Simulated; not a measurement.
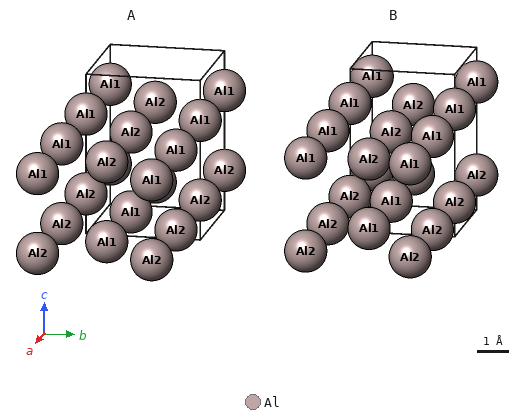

Two geometries of a crystal of Al (a generated structure, set up in I4/mmm) (coarse preliminary run), drawn at one scale. One is the start of a relaxation, the other its converged end. Style: spheres-only. Shown: the conventional cell (2 times the calculation's cell), repeated 3 × 1 × 1 with one cell outlined, slightly off an axis. Lengths and directions refer to the drawn axes.

The calculation used DFT PBE, scalar-relativistic, plane waves, PAW. (plane-wave cutoff 420 eV; k-point mesh 8 × 8 × 8; occupations gaussian; smearing width 0.1 eV; no spin polarisation; cell and atoms relaxed; force threshold 0.04 eV/Å; at most 70 steps)

> Which geometry has the lower energy?

Structure A is the relaxed one. The largest moves relative to the cell, 0.20 Å, are those of Al1 and Al2. Al2 goes along +c. The drawn cell changes as follows: a = b 3.523 → 3.850 Å (+9.3 %), c 5.547 → 5.450 Å (−1.7 %); the volume changes by +17.4 %. Near-neighbour distances that change, for instance: Al1–Al2 3.179 → 2.725 Å, Al1–Al2 (another image) 2.369 → 2.725 Å, Al1–Al2 (another image) 2.524 → 2.723 Å. Among the angles between lasting bonds that change: Al2–Al1–Al2 161.5° → 180.0°, Al2–Al1–Al2 99.2° → 90.0°. The space group (tolerance 0.01 Å) goes from I4/mmm (No. 139) to Pm-3m (No. 221). Over 4 accepted moves (5 points after the start) the energy falls by 296 meV per atom. The largest force component goes from 1.5 to under 0.0001 eV/Å. Pressure: 17.85 GPa at the start and 0.19 GPa at the end. The SCF was repeated once at an unchanged geometry on a basis and grid sized afresh for the cell, which shifted the energy by 2.5 meV per atom at most. The run took 6.4 s on 1 thread of Arm Neoverse V1 (shared host), peak memory 0.29 GiB.
